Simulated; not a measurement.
The calculation's input:

```
crystal:
  lattice:
    - [0.0, 2.1848764127, 2.1848764127]
    - [2.1848764127, 0.0, 2.1848764127]
    - [2.1848764127, 2.1848764127, 0.0]
  atoms:
    - { symbol: Al, position: [0.0, 0.0, 0.0] }
    - { symbol: "N", position: [0.25, 0.25, 0.25] }
kpoints:
  mp_grid: { grid: [8, 8, 8] }
hamiltonian:
  xc: lc_wpbe
scf:
  occupations: { method: fixed }
  n_extra_bands: 4
output:
  forces: true
  stress: true
  eigenvalues: true
  write_density: true
  write_potential: true
  elf: true
  volumetric_format: npy
```

Run with:

```sh
dft run input.yaml --threads 8 --pin off --max-ram 12902MiB --backend cpu --events-out ev --progress --plain --runs-dir out
```

Below, planes, directions and counts refer to the conventional cell (a = 4.37 Å, b = 4.37 Å, c = 4.37 Å, α = 90.00°, β = 90.00°, γ = 90.00°).

Space group F-43m; started from the zincblende prototype, which need not be the ambient phase; computed pressure about −3 GPa in this cell.

These are results of DFT, LC-wPBE, plane waves, PAW, not measurements.

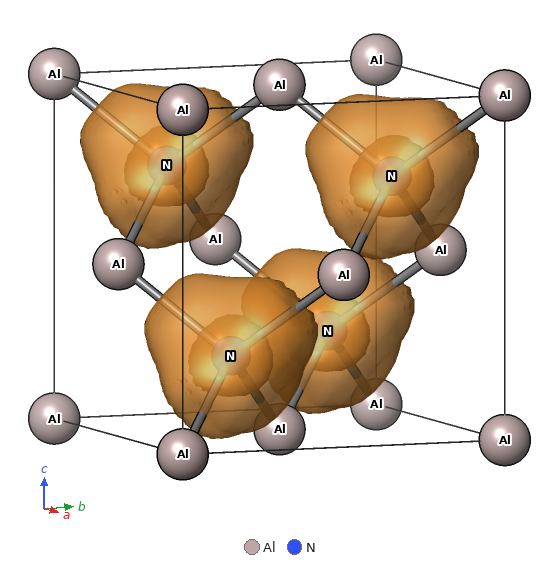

AlN. Isosurface of the ELF at 0.75 (orange), seen slightly off an axis. Core shells and regions of very low density are left out. Sticks mark near contacts.

Core electrons are frozen (PAW), and the valence fields are smoothed inside the atomic spheres.

Identify the bonds, lone pairs and shells in this picture.

The ELF exceeds this value in four regions on N in which the atom's valence shell and bonds are merged, counted in one cell of 8 atoms. Regions shared between cells count once. Profiles from the grid: Al–N (1.89 Å): the ELF peaks at about 0.90 between the atoms; a polar covalent bond.

The LC-wPBE single point behind this (2 atoms in its input) took 3.6 s (wall time) on 8 threads of Intel Xeon 6975P-C (Granite Rapids), with a peak memory of 1.3 GiB. The host was shared with other jobs. The program was a development build.
